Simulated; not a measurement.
Consider Cu2O.

The calculation's input:

```
crystal:
  lattice:
    - [4.2685, 0.0, 0.0]
    - [0.0, 4.2685, 0.0]
    - [0.0, 0.0, 4.18313]
  atoms:
    - { symbol: Cu, position: [0.25, 0.25, 0.25] }
    - { symbol: Cu, position: [0.25, 0.75, 0.75] }
    - { symbol: Cu, position: [0.75, 0.75, 0.25] }
    - { symbol: Cu, position: [0.75, 0.25, 0.75] }
    - { symbol: O, position: [0.0, 0.0, 0.0] }
    - { symbol: O, position: [0.5, 0.5, 0.5] }
kpoints:
  mp_grid: { grid: [7, 7, 7] }
scf:
  occupations: { method: fermi_dirac, width: 0.02 }
hamiltonian:
  xc: pbe
  pseudopotentials: { kind: paw }
output:
  forces: true
  stress: true
  populations: true
  efg:
    quadrupole_moments_barn: { Cu: -0.22, O: -0.02558 }
    contact_densities: true
  write_density: true
  write_potential: true
  elf: true
  volumetric_format: npy
relax:
  f_tol: 0.02
  max_steps: 60
```

Run with:

```sh
dft run input.yaml --threads 1 --pin off --max-ram 3072MiB --backend cpu --events-out ev --progress --plain --runs-dir out
```

Below, planes, directions and counts refer to the conventional cell (a = 4.27 Å, b = 4.27 Å, c = 4.18 Å, α = 90.00°, β = 90.00°, γ = 90.00°).

The fields are those of the relaxed geometry.

Space group P4₂/nnm; computed pressure about 5 GPa in this cell; computed without spin polarisation.

The calculation used DFT, PBE, plane-wave PAW, default files, scalar-relativistic.

What will maps of the valence pseudo-density and electron localisation function show?

Cu–O (1.84 Å): the density is about 0.84 e/Å³ at the midpoint; the ELF peaks at about 0.85 in the valence shell of O, 0.6 Å from its nucleus, and is about 0.25 at the midpoint (no shared electron pair shows on this line).

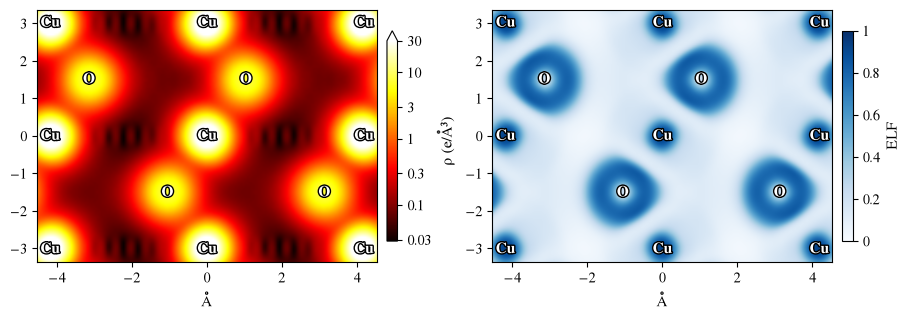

Computed valence pseudo-density and electron localisation function on the (11̄0) plane of the conventional cell, in this order. 

In a PAW calculation such maps are meaningful between the atoms, not at the nuclei.

The run behind this (6 atoms in its input) took 8.9 s (wall time) on one thread of Intel Xeon 6975P-C (Granite Rapids), with a peak memory of 0.49 GiB. The host was shared, so the time is rough. The program was a development build.
